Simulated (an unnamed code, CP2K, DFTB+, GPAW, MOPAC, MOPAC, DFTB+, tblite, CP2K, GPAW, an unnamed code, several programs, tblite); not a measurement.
# MgTe from cheap methods to r2SCAN

Aim: run MgTe through methods of unlike cost and see what each gets.

Method: no spin polarisation, static lattice; gaps from single points on the cell relaxed beforehand with r²SCAN, in MOPAC, DFTB+, tblite, CP2K, GPAW, the unnamed code (versions at each run).

4 further runs of the same task are left out: 4 set aside as unsound or not needed.

### Step 1. The structure to begin with

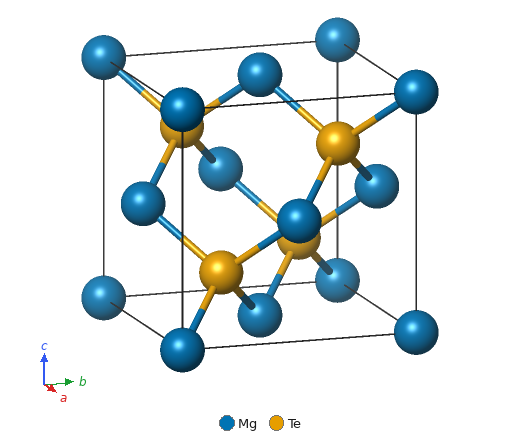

The starting structure, seen slightly off an axis (magnesium blue, tellurium amber). Atoms on the faces are drawn again on the opposite ones. The cell drawn here is the conventional one.

Structure file:

```
Mg Te
1.0
     0.00000    3.23311    3.23311
     3.23311    0.00000    3.23311
     3.23311    3.23311    0.00000
Mg Te
1 1
Direct
  0.00000 0.00000 0.00000
  0.25000 0.25000 0.25000
```

The structure type (zincblende) is imposed and need not be the compound's stable one.

### Step 2. PM6 (semi-empirical, MOPAC 23.2.5)

The gap of PM6 and PM7 is a difference of Hartree-Fock-like orbital energies, with no screening; it often comes out too large, and it hangs on the parameters.

run.mop reads:

```
PM6 1SCF GRADIENTS AUX(PRECISION=6) THREADS=1
crystal as a cluster of 2x2x2 conventional cells

Mg 9.699335 1 0.000000 1 -9.699335 1
Te 11.315890 1 1.616556 1 -8.082779 1
Mg 3.233112 1 0.000000 1 -9.699335 1
Te 4.849667 1 1.616556 1 -8.082779 1
Mg 6.466223 1 3.233112 1 -9.699335 1
Te 8.082779 1 4.849667 1 -8.082779 1
Mg 9.699335 1 6.466223 1 -9.699335 1
Te 11.315890 1 8.082779 1 -8.082779 1
Mg 6.466223 1 0.000000 1 -6.466223 1
Te 8.082779 1 1.616556 1 -4.849667 1
Mg 9.699335 1 3.233112 1 -6.466223 1
Te 11.315890 1 4.849667 1 -4.849667 1
Mg 9.699335 1 0.000000 1 -3.233112 1
Te 11.315890 1 1.616556 1 -1.616556 1
Mg 0.000000 1 3.233112 1 -9.699335 1
Te 1.616556 1 4.849667 1 -8.082779 1
Mg 3.233112 1 6.466223 1 -9.699335 1
Te 4.849667 1 8.082779 1 -8.082779 1
Mg 6.466223 1 9.699335 1 -9.699335 1
Te 8.082779 1 11.315890 1 -8.082779 1
Mg 0.000000 1 0.000000 1 -6.466223 1
Te 1.616556 1 1.616556 1 -4.849667 1
Mg 3.233112 1 3.233112 1 -6.466223 1
Te 4.849667 1 4.849667 1 -4.849667 1
Mg 6.466223 1 6.466223 1 -6.466223 1
Te 8.082779 1 8.082779 1 -4.849667 1
Mg 9.699335 1 9.699335 1 -6.466223 1
Te 11.315890 1 11.315890 1 -4.849667 1
Mg 3.233112 1 0.000000 1 -3.233112 1
Te 4.849667 1 1.616556 1 -1.616556 1
Mg 6.466223 1 3.233112 1 -3.233112 1
Te 8.082779 1 4.849667 1 -1.616556 1
Mg 9.699335 1 6.466223 1 -3.233112 1
Te 11.315890 1 8.082779 1 -1.616556 1
Mg 6.466223 1 0.000000 1 0.000000 1
Te 8.082779 1 1.616556 1 -11.315890 1
Mg 9.699335 1 3.233112 1 0.000000 1
Te 11.315890 1 4.849667 1 -11.315890 1
Mg 0.000000 1 9.699335 1 -9.699335 1
Te 1.616556 1 11.315890 1 -8.082779 1
Mg 0.000000 1 6.466223 1 -6.466223 1
Te 1.616556 1 8.082779 1 -4.849667 1
Mg 3.233112 1 9.699335 1 -6.466223 1
Te 4.849667 1 11.315890 1 -4.849667 1
Mg 0.000000 1 3.233112 1 -3.233112 1
Te 1.616556 1 4.849667 1 -1.616556 1
Mg 3.233112 1 6.466223 1 -3.233112 1
Te 4.849667 1 8.082779 1 -1.616556 1
Mg 6.466223 1 9.699335 1 -3.233112 1
Te 8.082779 1 11.315890 1 -1.616556 1
Mg 0.000000 1 0.000000 1 0.000000 1
Te 1.616556 1 1.616556 1 -11.315890 1
Mg 3.233112 1 3.233112 1 0.000000 1
Te 4.849667 1 4.849667 1 -11.315890 1
Mg 6.466223 1 6.466223 1 0.000000 1
Te 8.082779 1 8.082779 1 -11.315890 1
Mg 9.699335 1 9.699335 1 0.000000 1
Te 11.315890 1 11.315890 1 -11.315890 1
Mg 0.000000 1 9.699335 1 -3.233112 1
Te 1.616556 1 11.315890 1 -1.616556 1
Mg 0.000000 1 6.466223 1 0.000000 1
Te 1.616556 1 8.082779 1 -11.315890 1
Mg 3.233112 1 9.699335 1 0.000000 1
Te 4.849667 1 11.315890 1 -11.315890 1
Tv 12.932446 1 0.000000 1 0.000000 1
Tv 0.000000 1 0.000000 1 -12.932446 1
Tv 0.000000 1 12.932446 1 0.000000 1
```

The run is started by

```
$ mopac run.mop
```

The program printed (excerpt; [...] marks lines left out):

```text
[...]
           Empirical Formula: Mg32 Te32  =    64 atoms
[...]
     SCF FIELD WAS ACHIEVED
[...]
                                                       MOPAC v23.2.5 Linux
          FINAL HEAT OF FORMATION =      -7444.22451 KCAL/MOL =  -31146.63537 KJ/MOL
          H.o.F. per unit cell    =       -232.63202 KCAL, for 32 unit cells, unit cell = Mg1 Te1
          GRADIENT NORM           =       1604.53022          =       200.56628 PER ATOM
          IONIZATION POTENTIAL    =          6.519340 EV
          HOMO LUMO ENERGIES (EV) =         -6.519  0.290
          NO. OF FILLED LEVELS    =        128
          MOLECULAR WEIGHT        =       4860.9600         POINT GROUP:  C3v
          VOLUME OF UNIT CELL     =       2162.928 CUBIC ANGSTROMS
          DENSITY                 =          3.732 GRAMS/CC
                              A   =         12.932 ANGSTROMS
                              B   =         12.932 ANGSTROMS
                              C   =         12.932 ANGSTROMS
[...]
                             CARTESIAN COORDINATES
   1   Mg        9.699335000     0.000000000    -9.699335000
   2   Te       11.315890000     1.616556000    -8.082779000
   3   Mg        3.233112000     0.000000000    -9.699335000
   4   Te        4.849667000     1.616556000    -8.082779000
   5   Mg        6.466223000     3.233112000    -9.699335000
   6   Te        8.082779000     4.849667000    -8.082779000
   7   Mg        9.699335000     6.466223000    -9.699335000
   8   Te       11.315890000     8.082779000    -8.082779000
   9   Mg        6.466223000     0.000000000    -6.466223000
  10   Te        8.082779000     1.616556000    -4.849667000
  11   Mg        9.699335000     3.233112000    -6.466223000
  12   Te       11.315890000     4.849667000    -4.849667000
  13   Mg        9.699335000     0.000000000    -3.233112000
[...]
              NET ATOMIC CHARGES AND DIPOLE CONTRIBUTIONS
  ATOM NO.   TYPE          CHARGE      No. of ELECS.   s-Pop       p-Pop
    1         Mg           0.794390        1.2056     0.79594     0.40967
    2         Te          -0.794405        6.7944     1.85967     4.93474
    3         Mg           0.794420        1.2056     0.79592     0.40966
    4         Te          -0.794407        6.7944     1.85967     4.93474
    5         Mg           0.794389        1.2056     0.79594     0.40967
    6         Te          -0.794370        6.7944     1.85967     4.93470
    7         Mg           0.794370        1.2056     0.79596     0.40967
    8         Te          -0.794379        6.7944     1.85967     4.93471
    9         Mg           0.794419        1.2056     0.79592     0.40966
   10         Te          -0.794413        6.7944     1.85966     4.93475
   11         Mg           0.794394        1.2056     0.79594     0.40967
   12         Te          -0.794406        6.7944     1.85967     4.93474
[...]
 * JOB ENDED NORMALLY *
[...]
```

Gap 6.81 eV. The 64 atoms of the cluster fold only a few k-points onto the zone centre, so gap and energy may not be converged in the cluster's size. The state is unphysical (a heat of formation of -116 kcal/mol an atom), so these numbers say nothing of the crystal.

### Step 3. PM7 (semi-empirical, MOPAC 23.2.5)

run.mop reads:

```
PM7 1SCF GRADIENTS AUX(PRECISION=6) THREADS=1
crystal as a cluster of 2x2x2 conventional cells

Mg 9.699335 1 0.000000 1 -9.699335 1
Te 11.315890 1 1.616556 1 -8.082779 1
Mg 3.233112 1 0.000000 1 -9.699335 1
Te 4.849667 1 1.616556 1 -8.082779 1
Mg 6.466223 1 3.233112 1 -9.699335 1
Te 8.082779 1 4.849667 1 -8.082779 1
Mg 9.699335 1 6.466223 1 -9.699335 1
Te 11.315890 1 8.082779 1 -8.082779 1
Mg 6.466223 1 0.000000 1 -6.466223 1
Te 8.082779 1 1.616556 1 -4.849667 1
Mg 9.699335 1 3.233112 1 -6.466223 1
Te 11.315890 1 4.849667 1 -4.849667 1
Mg 9.699335 1 0.000000 1 -3.233112 1
Te 11.315890 1 1.616556 1 -1.616556 1
Mg 0.000000 1 3.233112 1 -9.699335 1
Te 1.616556 1 4.849667 1 -8.082779 1
Mg 3.233112 1 6.466223 1 -9.699335 1
Te 4.849667 1 8.082779 1 -8.082779 1
Mg 6.466223 1 9.699335 1 -9.699335 1
Te 8.082779 1 11.315890 1 -8.082779 1
Mg 0.000000 1 0.000000 1 -6.466223 1
Te 1.616556 1 1.616556 1 -4.849667 1
Mg 3.233112 1 3.233112 1 -6.466223 1
Te 4.849667 1 4.849667 1 -4.849667 1
Mg 6.466223 1 6.466223 1 -6.466223 1
Te 8.082779 1 8.082779 1 -4.849667 1
Mg 9.699335 1 9.699335 1 -6.466223 1
Te 11.315890 1 11.315890 1 -4.849667 1
Mg 3.233112 1 0.000000 1 -3.233112 1
Te 4.849667 1 1.616556 1 -1.616556 1
Mg 6.466223 1 3.233112 1 -3.233112 1
Te 8.082779 1 4.849667 1 -1.616556 1
Mg 9.699335 1 6.466223 1 -3.233112 1
Te 11.315890 1 8.082779 1 -1.616556 1
Mg 6.466223 1 0.000000 1 0.000000 1
Te 8.082779 1 1.616556 1 -11.315890 1
Mg 9.699335 1 3.233112 1 0.000000 1
Te 11.315890 1 4.849667 1 -11.315890 1
Mg 0.000000 1 9.699335 1 -9.699335 1
Te 1.616556 1 11.315890 1 -8.082779 1
Mg 0.000000 1 6.466223 1 -6.466223 1
Te 1.616556 1 8.082779 1 -4.849667 1
Mg 3.233112 1 9.699335 1 -6.466223 1
Te 4.849667 1 11.315890 1 -4.849667 1
Mg 0.000000 1 3.233112 1 -3.233112 1
Te 1.616556 1 4.849667 1 -1.616556 1
Mg 3.233112 1 6.466223 1 -3.233112 1
Te 4.849667 1 8.082779 1 -1.616556 1
Mg 6.466223 1 9.699335 1 -3.233112 1
Te 8.082779 1 11.315890 1 -1.616556 1
Mg 0.000000 1 0.000000 1 0.000000 1
Te 1.616556 1 1.616556 1 -11.315890 1
Mg 3.233112 1 3.233112 1 0.000000 1
Te 4.849667 1 4.849667 1 -11.315890 1
Mg 6.466223 1 6.466223 1 0.000000 1
Te 8.082779 1 8.082779 1 -11.315890 1
Mg 9.699335 1 9.699335 1 0.000000 1
Te 11.315890 1 11.315890 1 -11.315890 1
Mg 0.000000 1 9.699335 1 -3.233112 1
Te 1.616556 1 11.315890 1 -1.616556 1
Mg 0.000000 1 6.466223 1 0.000000 1
Te 1.616556 1 8.082779 1 -11.315890 1
Mg 3.233112 1 9.699335 1 0.000000 1
Te 4.849667 1 11.315890 1 -11.315890 1
Tv 12.932446 1 0.000000 1 0.000000 1
Tv 0.000000 1 0.000000 1 -12.932446 1
Tv 0.000000 1 12.932446 1 0.000000 1
```

The run is started by

```
$ mopac run.mop
```

The program printed (excerpt; [...] marks lines left out):

```text
[...]
           Empirical Formula: Mg32 Te32  =    64 atoms
[...]
     SCF FIELD WAS ACHIEVED
[...]
                                                       MOPAC v23.2.5 Linux
          FINAL HEAT OF FORMATION =      -5268.13521 KCAL/MOL =  -22041.87772 KJ/MOL
          H.o.F. per unit cell    =       -164.62923 KCAL, for 32 unit cells, unit cell = Mg1 Te1
          GRADIENT NORM           =       1288.44285          =       161.05536 PER ATOM
          IONIZATION POTENTIAL    =          6.995133 EV
          HOMO LUMO ENERGIES (EV) =         -6.995  3.015
          NO. OF FILLED LEVELS    =        128
          MOLECULAR WEIGHT        =       4860.9600         POINT GROUP:  C3v
          VOLUME OF UNIT CELL     =       2162.928 CUBIC ANGSTROMS
          DENSITY                 =          3.732 GRAMS/CC
                              A   =         12.932 ANGSTROMS
                              B   =         12.932 ANGSTROMS
                              C   =         12.932 ANGSTROMS
[...]
              NET ATOMIC CHARGES AND DIPOLE CONTRIBUTIONS
  ATOM NO.   TYPE          CHARGE      No. of ELECS.   s-Pop       p-Pop
    1         Mg           0.944049        1.0560     0.56351     0.49244
    2         Te          -0.944050        6.9440     1.79604     5.14801
    3         Mg           0.944050        1.0560     0.56351     0.49244
    4         Te          -0.944050        6.9440     1.79604     5.14801
    5         Mg           0.944049        1.0560     0.56351     0.49244
    6         Te          -0.944050        6.9440     1.79604     5.14801
    7         Mg           0.944049        1.0560     0.56351     0.49244
    8         Te          -0.944050        6.9440     1.79604     5.14801
    9         Mg           0.944050        1.0560     0.56351     0.49244
   10         Te          -0.944050        6.9440     1.79604     5.14801
   11         Mg           0.944049        1.0560     0.56351     0.49244
   12         Te          -0.944049        6.9440     1.79604     5.14800
[...]
 * JOB ENDED NORMALLY *
[...]
```

Gap 10.01 eV. The 64 atoms of the cluster fold only a few k-points onto the zone centre, so gap and energy may not be converged in the cluster's size. The state is unphysical (a heat of formation of -82 kcal/mol an atom), so these numbers say nothing of the crystal.

### Step 4. GFN1-xTB (tight binding, tblite 0.8.0)

run.py reads:

```python
import json
from ase import Atoms
from ase.build import make_supercell
from ase.units import Bohr, GPa, Hartree
from tblite.interface import Calculator

atoms = Atoms(['Mg', 'Te'],
              cell=[[0.0, 3.23311155, 3.23311155], [3.23311155, 0.0, 3.23311155], [3.23311155, 3.23311155, 0.0]],
              scaled_positions=[[0.0, 0.0, 0.0], [0.25, 0.25, 0.25]],
              pbc=True)
cluster = make_supercell(atoms, [[-2, 2, 2], [-2, -2, 2], [2, -2, 2]])
calc = Calculator('GFN1-xTB', cluster.numbers, cluster.positions / Bohr, lattice=cluster.cell[:] / Bohr, periodic=cluster.pbc)
calc.set('temperature', 0.02 / Hartree)
calc.set('max-iter', 150)
res = calc.singlepoint()
levels = res.get('orbital-energies') * Hartree
nv = round(res.get('orbital-occupations').sum() / 2)
cells = len(cluster) // len(atoms)
out = {'energy_per_cell': res.get('energy') * Hartree / cells, 'homo': levels[nv - 1], 'lumo': levels[nv],
       'stress': (-res.get('virial') * Hartree / cluster.get_volume() / GPa).tolist(), 'charges': res.get('charges')[:len(atoms)].tolist(), 'electrons': 2 * nv / cells}
json.dump(out, open('results.json', 'w'))
for key, value in out.items():
    print(key, value)
```

The run is started by

```
$ python run.py
```

The program printed:

```text
------------------------------------------------------------
  cycle        total energy    energy error   density error
------------------------------------------------------------
      1     -148.1327440884  -1.4793839E+02   7.2191446E-01
      2     -148.9837006695  -8.5095658E-01   3.2520730E-01
      3     -148.9946032066  -1.0902537E-02   1.5715936E-01
      4     -149.0052355431  -1.0632336E-02   1.8544316E-03
      5     -149.0052676980  -3.2154943E-05   1.2212135E-04
      6     -149.0052676914   6.6058590E-09   4.5292129E-05
      7     -149.0052677117  -2.0269795E-08   3.3958652E-06
------------------------------------------------------------

energy_per_cell -126.70749560519022
homo -9.19871874146598
lumo -7.840105360922725
stress [[-6.124983340619177, -2.2665097602933503e-07, 2.2665097799335112e-07], [-2.2665097603281332e-07, -6.124983340619192, 2.26650983040446e-07], [2.266509779835326e-07, 2.266509830265259e-07, -6.124983340619164]]
charges [0.21277063676495644, -0.21278037001753602]
electrons 8.0
```

Hardware: 1 thread of AMD EPYC 7R43 (Zen 3), shared host.

Gap 1.36 eV; pressure -6.1 GPa. The 64 atoms of the cluster fold only a few k-points onto the zone centre, so gap and energy may not be converged in the cluster's size.

Further single points at scaled volumes (the reference cell, shape and fractional coordinates held; logs not shown):

| volume (Å³/atom) | energy (meV/atom, from the lowest) |
| --- | --- |
| 29.74 | 0.0 |
| 31.77 | 42.2 |
| 33.80 | 110.4 |
| 35.82 | 194.8 |
| 37.85 | 289.6 |

The lowest point lies at the end of the range, so no fit is made.

### Step 5. PBE/single-zeta (small basis, GPAW 26.7.0)

A small atomic basis brings errors of its own in gap and pressure, and the grid adds noise to the pressure.

run.py reads:

```python
import json
from ase import Atoms
from gpaw import GPAW, PW, FermiDirac

atoms = Atoms(['Mg', 'Te'],
              cell=[[0.0, 3.23311155, 3.23311155], [3.23311155, 0.0, 3.23311155], [3.23311155, 3.23311155, 0.0]],
              scaled_positions=[[0.0, 0.0, 0.0], [0.25, 0.25, 0.25]],
              pbc=True)
calc = GPAW(mode='lcao', basis='sz(dzp)', h=0.2, xc='PBE', kpts={'size': (4, 4, 4), 'gamma': True},
            occupations=FermiDirac(0.02), maxiter=100, legacy_gpaw=True, txt='gpaw.txt')
atoms.calc = calc
res = {'energy': atoms.get_potential_energy(force_consistent=True)}
res['electrons'] = calc.get_number_of_electrons()
res['k'] = calc.get_ibz_k_points().tolist()
res['levels'] = [calc.get_eigenvalues(kpt=i).tolist() for i in range(len(res['k']))]
points = [[0.0, 0.0, 0.0], [-0.5, -0.5, 0.0], [-0.375, -0.375, 0.25], [-0.375, 0.0, 0.375], [0.0, 0.0, 0.5], [-0.5, -0.25, 0.25]]
bands = calc.fixed_density(kpts=points, symmetry='off', txt='bands.txt')
res['points'] = [bands.get_eigenvalues(kpt=i).tolist() for i in range(len(points))]
json.dump(res, open('results.json', 'w'))
print('free energy (eV):', round(res['energy'], 5))
```

The run is started by

```
$ python run.py
```

The program printed (excerpt; [...] marks lines left out):

```text
[...]
    cutoffs:
[...]
  Total Charge: 0.000000
[...]
Number of atoms: 2
[...]
Number of bands in calculation: 12
Number of valence electrons: 16
[...]
iter:   1    -5.612194        c
[...]
iter:   7    -5.553491c       c -4.14c
Converged after 7 iterations.
Dipole moment: (-5.019416, -5.019416, -5.019416) |e|*Ang
Energy contributions relative to reference atoms: (reference = -190240.328323)
Kinetic:        +12.407242
Potential:      -11.054821
External:        +0.000000
XC:              -6.971634
Entropy (-ST):   -0.000000
Local:           +0.065722
SIC:             +0.000000
--------------------------
Free energy:     -5.553491
Extrapolated:    -5.553491
[...]
 Kpt  Band  Eigenvalues  Occupancy
  0     6      2.16706    2.00000
  0     7      2.16706    2.00000
  0     8      4.36848    0.00000
  0     9      7.93339    0.00000
  1     6      1.41335    2.00000
  1     7      1.41341    2.00000
  1     8      6.47359    0.00000
  1     9      6.86710    0.00000
Fermi level: 3.20130
Gap: 2.201 eV
Transition (v -> c):
  (s=0, k=0, n=7, [0.00, 0.00, 0.00]) -> (s=0, k=0, n=8, [0.00, 0.00, 0.00])
No difference between direct/indirect transitions
free energy (eV): -5.55349
```

Wall time 9.2 s (1 thread of AMD EPYC 7R43 (Zen 3), shared host); peak memory 0.14 GiB.

Gap 2.20 eV.

(Continued in part 2 of 2.)
